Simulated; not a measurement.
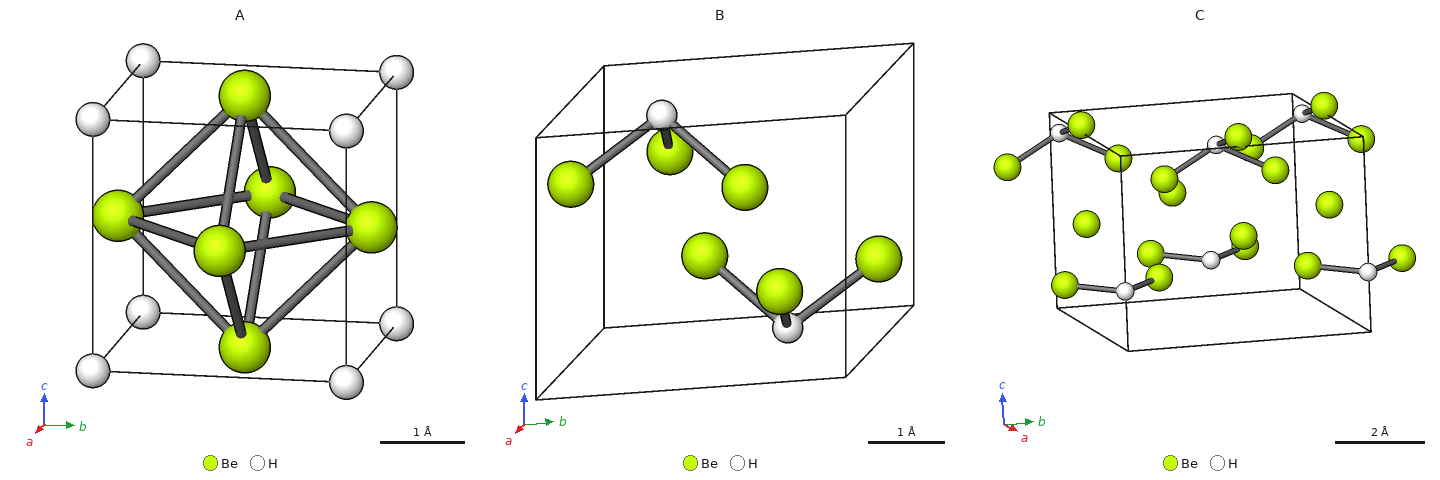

Three structures of Be₃H, each relaxed to rest (conventional cells in solid outline, small ones repeated, each panel with its own scale). Method: DFT PBE, scalar-relativistic, plane waves, PAW, without spin polarisation.

### Name the structure in each panel.

A: Cu₃Au (L1₂) type, Pm-3m; B: 8 atoms a cell on a primitive hexagonal lattice, P-3; C: 16 atoms a cell on a base-centred monoclinic lattice, Cm.

### Which of these is lowest in energy, and how far above it do the others lie?

C, then B (+139 meV/atom) and A (+445 meV/atom), energies at zero smearing.

### Collect the results in a table.

| panel | structure | E − E(lowest) (meV/atom) | volume (Å³/atom) | gap (eV) |
| --- | --- | --- | --- | --- |
| C | Cm | 0 | 7.6 | metal |
| B | P-3 | 139 | 7.2 | metal |
| A | Pm-3m | 445 | 7.3 | metal |

Some of these may be structure types tried for this composition rather than known phases, and the most stable form need not be among them. Gaps are taken on the k-mesh, the band path or extra points of each run.

Cost: 3 timed runs behind this (PBE cell relaxation; inputs of 4 to 8 atoms) took 8.8 to 70 s of wall time each, on one thread of Intel Xeon 6975P-C (Granite Rapids). The hosts were shared, and the program was a development build.
